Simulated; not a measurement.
The input:

```
crystal:
  lattice:
    - [0.0, 4.905044, 4.905044]
    - [4.905044, 0.0, 4.905044]
    - [4.905044, 4.905044, 0.0]
  atoms:
    - { symbol: W, position: [0.0, 0.0, 0.0] }
    - { symbol: K, position: [0.25, 0.25, 0.25] }
    - { symbol: K, position: [0.75, 0.75, 0.75] }
    - { symbol: Cl, position: [0.237, 0.763, 0.763] }
    - { symbol: Cl, position: [0.763, 0.237, 0.763] }
    - { symbol: Cl, position: [0.763, 0.237, 0.237] }
    - { symbol: Cl, position: [0.237, 0.763, 0.237] }
    - { symbol: Cl, position: [0.763, 0.763, 0.237] }
    - { symbol: Cl, position: [0.237, 0.237, 0.763] }
  symmetry: { tolerance: 0.0003 }
kpoints:
  mp_grid: { grid: [6, 6, 6], shift: [0, 0, 0] }
  band_path:
    path:
      - [0.0, 0.0, 0.0]
      - [0.5, 0.0, 0.5]
      - [0.625, 0.25, 0.625]
      - [0.375, 0.375, 0.75]
      - [0.0, 0.0, 0.0]
      - [0.5, 0.5, 0.5]
      - [0.5, 0.25, 0.75]
      - [0.5, 0.0, 0.5]
    npoints: 8
magnetization:
  spin_polarized: false
scf:
  occupations: { method: fermi_dirac }
  lower_state_search: "off"
  max_iter: 200
hamiltonian:
  pseudopotentials: { kind: paw }
  xc: r2scan
basis:
  ecutwfc: 500
  fft_grid_basis: typed
output:
  forces: true
  stress: true
  eigenvalues: true
  bader: true
  populations: true
  elf: true
  write_potential: true
  volumetric_format: npy
  dos:
    e_range: [-12, 8]
    de: 0.05
    projected: { site_lists: { Cl: [Cl], K: [K], W: [W] } }
checkpoint:
  read: saved_state
```

What Bader charges does it give?

The Bader charges are W +2.05 e, K +0.89 e and Cl −0.64 e. Summed over the cell, W gives up most (2.1 e) and Cl takes most (3.8 e).

The structure was built from a prototype or by substitution, so it need not be a known phase. The atoms aren't at rest in this cell (largest force 0.8 eV/Å), so the relaxed material can differ. Spin-orbit coupling is left out, which matters for W.

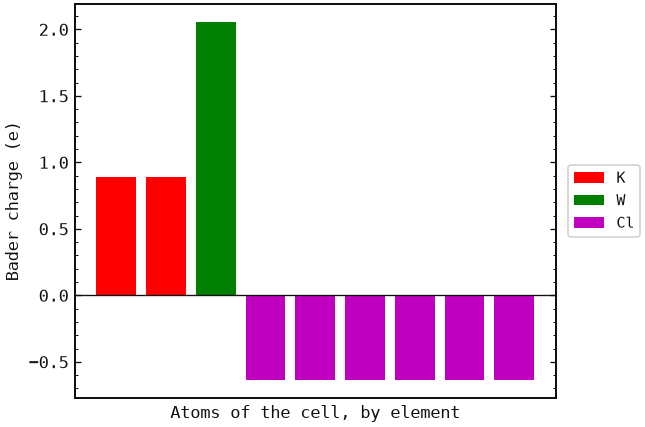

Bader charges of the atoms (positive: electrons lost).

Run time: the run behind this (9 atoms in its input) took 1.7 min (wall time) on one thread (processor not recorded). The program was a development build.
